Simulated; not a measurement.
```xyz
3
Lattice="4.1923 0.0000 0.0000 -2.0962 3.6307 0.0000 0.0000 0.0000 4.1932" Properties=species:S:1:pos:R:3 pbc="T T T"
Gd    0.0000    0.0000    0.0000
Ga    0.0000    2.4205    2.0966
Ga    2.0962    1.2102    2.0966
```

Space group P6/mmm; a generated structure, not necessarily the stable one; built by placing these elements on a known structure type; spin-polarised.

All numbers below come from DFT r2SCAN, scalar-relativistic, plane waves, PAW.

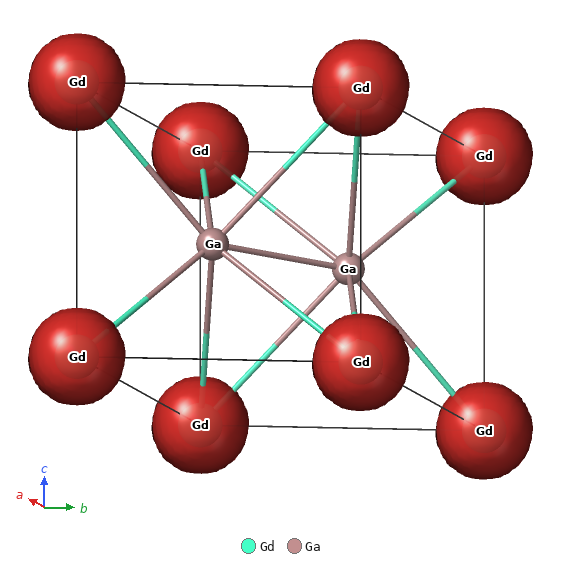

GdGa₂. Isosurface of the spin density (up minus down) at +1 e/Å³ (red), seen at an oblique angle. Sticks mark near contacts.

Core electrons are frozen (PAW), and the valence fields are smoothed inside the atomic spheres.

Q: Which atoms carry the moments, and with what signs?

A: The spin density sits on Gd: +7.1 μB in one cell of 3 atoms: parallel moments, as they must be, since the calculation's own cell holds one magnetic site. The cell of the calculation (3 atoms) carries 7.2 μB of net spin moment.

Run time: the r2SCAN cell relaxation behind this (3 atoms in its input) took 13 s on 8 threads of AMD EPYC 9R45 (Zen 5), with a peak memory of 0.86 GiB. The host was shared, so the time is rough. The program was a development build.
